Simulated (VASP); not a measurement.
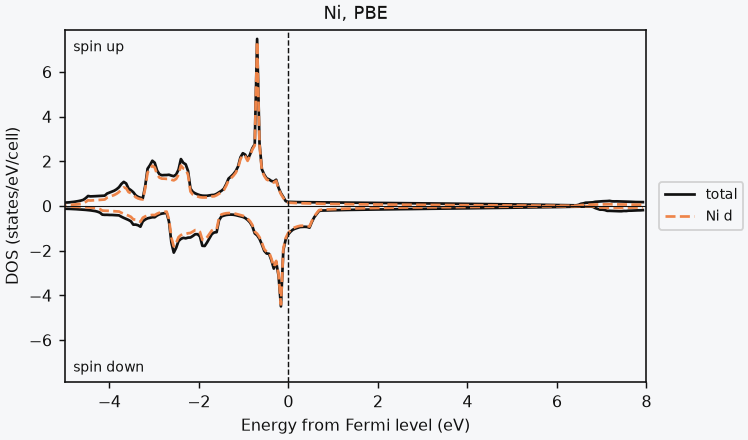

Density of states. Energies are counted from the Fermi level. The partial curves are projected inside the PAW spheres; the rest of the total lies in parts that aren't drawn and between the spheres. Spin-down states are drawn negative.

The material is bcc Ni, space group Im-3m (No. 229), 1 atom in the primitive cell; cubic a = 2.802 Å.

Method: PBE, VASP PAW PBE potentials, release 64 (Ni), collinear spin, typed start, no spin-orbit coupling, 18×18×18 k mesh in the self-consistent step, 520 eV cutoff, Fermi-Dirac smearing of 0.08 eV (VASP).

> What is the density of states at the Fermi level?

It is a metal. The density of states is about 1.6 per eV and cell at the Fermi level (mean within 0.1 eV) and changes fast nearby: within 0.3 eV it runs from 1.1 to 5.1 per eV and cell.

> Is the cell magnetic? Give the net moment.

The two spin channels differ: the cell has a net moment of 0.6 μB, with spin up in the majority.

The density of states was taken on a 27×27×27 mesh with the tetrahedron method. The run ends ferromagnetic, with 0.55 μB a cell. This isn't the form of Ni at room conditions, which is fcc.

Time and hardware: the VASP run behind this needed 92 s of wall time on one MPI rank of Intel Xeon Platinum 8488C (Sapphire Rapids). Command: `mpirun -np 1 vasp_std > vasp.out`. The host was shared with other jobs.
